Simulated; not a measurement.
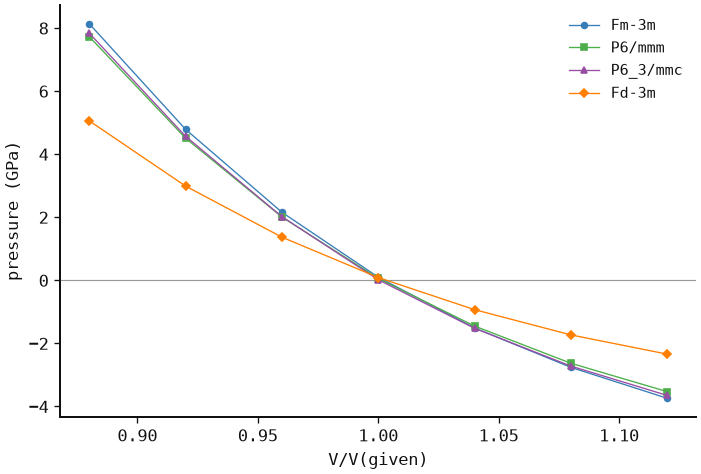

Method: plane-wave DFT, scalar-relativistic PAW made under PBE with cores redone for the functional, no dispersion; the given relaxed cell is scaled uniformly, energy at zero smearing counts from the unscaled cell, pressure at the given Fermi-Dirac smearing is positive in compression. Level: PBEsol, no spin polarisation.

| setting | value |
| --- | --- |
| wave cutoff | 420 eV |
| smearing width | 0.1 eV |

Caption: Pressure against V/V(given), with one curve for each structure, for In.

Settings that differ: Fm-3m: k mesh 13×13×13; P6/mmm: k mesh 8×8×11; P6_3/mmc: k mesh 12×12×7; Fd-3m: k mesh 9×9×9; V(given) differs: Fm-3m 25.53 Å³/atom, P6/mmm 25.94 Å³/atom, P6_3/mmc 25.69 Å³/atom, Fd-3m 35.29 Å³/atom.

The fitted equilibrium volumes, smallest first, are Fm-3m 25.57, P6_3/mmc 25.67, P6/mmm 25.95, Fd-3m 35.32 Å³/atom. The fitted bulk moduli, smallest first, are Fd-3m 28.3, P6/mmm 42.5, P6_3/mmc 44.0, Fm-3m 45.5 GPa. For Fm-3m, the pressure falls from 8.14 GPa at V/V(given) 0.88 to −3.74 GPa at 1.12, and changes sign near 1.00. For P6/mmm, the pressure falls from 7.73 GPa at V/V(given) 0.88 to −3.53 GPa at 1.12, and changes sign near 1.00. For P6_3/mmc, the pressure falls from 7.84 GPa at V/V(given) 0.88 to −3.65 GPa at 1.12, and changes sign near 1.00.

Time and hardware: 28 timed runs behind this (PBEsol equation of state) took 0.83 to 3.8 s of wall time each (median 1.9 s), on 2 threads of Arm Neoverse V1 or Arm Neoverse V2 (where recorded). Some hosts were shared, and the program was a development build.
